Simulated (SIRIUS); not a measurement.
System: MgO, space group F-43m (No. 216) (cell built by us, not taken from a database).

The given structure:
```
CELL_PARAMETERS angstrom
0.00000 2.30616 2.30616
2.30616 0.00000 2.30616
2.30616 2.30616 0.00000
ATOMIC_POSITIONS crystal
Mg 0.50000 0.50000 0.50000
O 0.75000 0.75000 0.75000
```

Calculation (SIRIUS 7.10.0): plane-wave DFT, no spin polarisation; energies at scaled volumes of the given cell, shape and fractions fixed, counted from the fit's minimum, third-order Birch-Murnaghan fit. Level: PBE.

k mesh 10×10×10; occupations Fermi–Dirac; smearing width 0.05 eV; potentials dojo sr pbe 0.4.1 standard; wave cutoff 1152 eV; density cutoff 4606 eV.

Predict the energy and pressure against volume. The volume takes the values 11.53, 11.77, 12.02, 12.27, 12.51, 12.76, 13.00 Å³/atom.

A third-order Birch–Murnaghan fit gives V0 = 12.26 Å³/atom, B0 = 114 GPa and B′ = 4.0. The energy is 17.11 meV/atom at volume 11.53 Å³/atom and 14.44 meV/atom at 13.00 Å³/atom; the lowest computed point is at volume 12.27 Å³/atom (0.00 meV/atom), and no other minimum shows. The pressure falls from 7.86 GPa at volume 11.53 Å³/atom to −5.97 GPa at 13.00 Å³/atom, and changes sign near 12.25 Å³/atom.

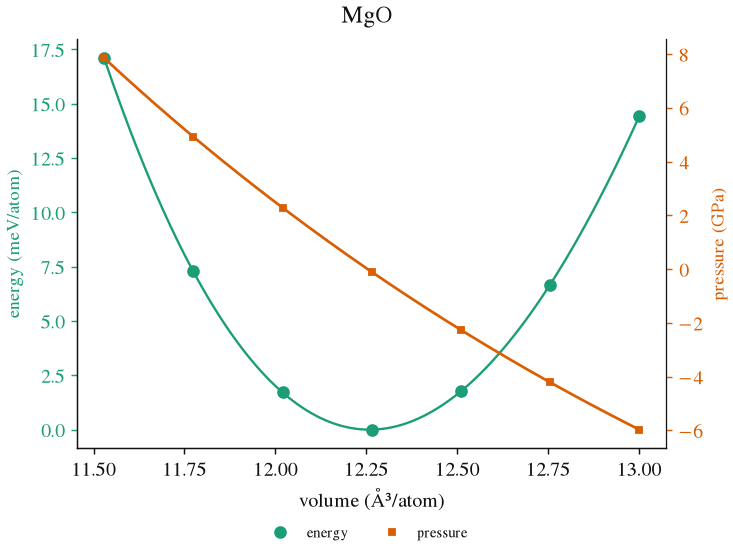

Timing: the PBE equation of state behind this (2 atoms in its input) needed 7.3 min of wall time on one thread of Arm Neoverse N1. The host was shared with other jobs, which can slow a run.
